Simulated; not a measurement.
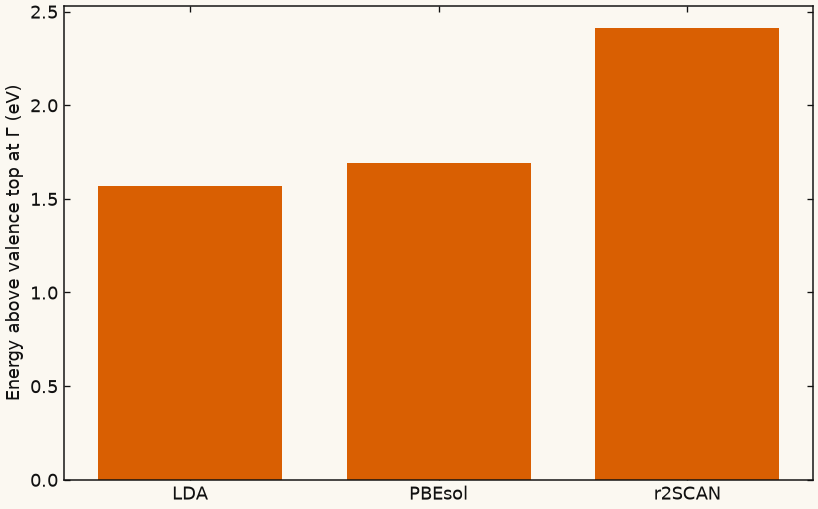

Lowest conduction level at Γ, counted from the valence-band top at Γ, by several methods on one cell of zincblende AlAs, space group F-43m (No. 216), 2 atoms in the primitive cell, in a cell relaxed beforehand; cubic a = 5.729 Å. All runs are without spin-orbit coupling and carry no moments. The cell is at −4 GPa in LDA. The smallest gap lies off these points.

### How do the methods rank at Γ?

From low to high: LDA 1.57, PBEsol 1.69, r2SCAN 2.41 eV.

| method | program | Γ (eV) |
| --- | --- | --- |
| LDA | LAPW | 1.57 |
| PBEsol | LAPW | 1.69 |
| r2SCAN | LAPW | 2.41 |

Settings. LDA: all-electron LAPW, 11×11×11 k mesh, Fermi-Dirac smearing of 0.08 eV. PBEsol: all-electron LAPW, 11×11×11 k mesh, Fermi-Dirac smearing of 0.08 eV. r2SCAN: all-electron LAPW, 11×11×11 k mesh, Fermi-Dirac smearing of 0.08 eV.

Spin-orbit coupling is left out, which matters for As. LDA, GGA and most meta-GGA functionals understate gaps. Over all k points computed the smallest gap is 1.45 eV in LDA, 1.43 eV in PBEsol and 1.89 eV in r2SCAN, from the valence top at Γ to the conduction bottom at (0, 0.455, 0.455) in reduced coordinates, and a mesh with an odd division can miss a smaller one.

Time and hardware: 3 timed runs behind this (inputs of 2 atoms) needed 7.8 to 9.5 s of wall time each, on one thread (processor not recorded). The program was a development build.
